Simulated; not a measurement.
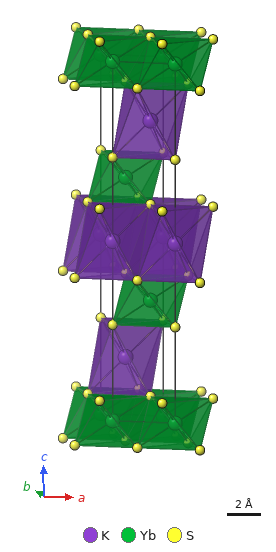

This is solid KYbS2 (built on the NaFeO2 type). The picture is a polyhedral view of the conventional cell (3 times the calculation's cell), seen slightly off an axis. Lengths and directions refer to the drawn axes.

Method: DFT PBE, scalar-relativistic, plane waves, PAW. Set-up: plane-wave cutoff 420 eV; k-point mesh 10 × 10 × 10; occupations gaussian; smearing width 0.05 eV; collinear spin.

The variant: The volume is changed by −2.0 %. The atoms are relaxed in that cell.

Input
```yaml
crystal:
  lattice:
    - [2.007048241, 1.1587698422, 7.2682742132]
    - [-2.007048241, 1.1587698422, 7.2682742132]
    - [0.0, -2.3175396844, 7.2682742132]
  atoms:
    - { symbol: K, position: [0.5, 0.5, 0.5] }
    - { symbol: Yb, position: [0.0, 0.0, 0.0], spin: 0.61 }
    - { symbol: S, position: [0.2670788238, 0.2670788238, 0.2670788238] }
    - { symbol: S, position: [0.7329211762, 0.7329211762, 0.7329211762] }
basis:
  ecutwfc: 420
  ecutrho_ratio: 4
kpoints:
  mp_grid: { grid: [10, 10, 10] }
hamiltonian:
  xc: pbe
scf:
  occupations: { method: gaussian, width: 0.05 }
output:
  forces: true
  stress: true
  eigenvalues: true
  populations: true
magnetization:
  spin_polarized: true
relax:
  f_tol: 0.01
  max_steps: 40
  cell: { stress_tol: 0.1, fix: [volume] }
```

Run as
```bash
dft run input.yaml --threads 2 --pin off --max-ram 2662MiB --backend cpu --events-out ev --progress --plain --runs-dir out
```

**Predict the response.**

The energy rises by 1.3 meV per atom. Pressure: 0.0 GPa before, 0.8 GPa after. The absolute magnetisation stays at 0.85 μB per cell. Cell: a = b 4.041 → 4.014 Å (−0.7 %), c 21.952 → 21.804 Å (−0.7 %). Volume −2.0 %. The largest moves relative to the cell, 0.011 Å, are those of S3 and S4. S4 goes along +c. Yb and K stay in place. Among the bonded contacts that change: K–S 3.210 → 3.181 Å, S–Yb 2.749 → 2.737 Å. The space group stays R-3m (No. 166).

Limits of the set-up: 4f states are treated without a Hubbard U.

Wall time of the runs with 4 atoms in the input: PBE fixed-volume relaxation, 1.9 min; PBE cell relaxation, 2.7 min. They ran on 2 threads of Arm Neoverse V1. This isn't a like-for-like benchmark. The hosts were shared, and the program was a development build.
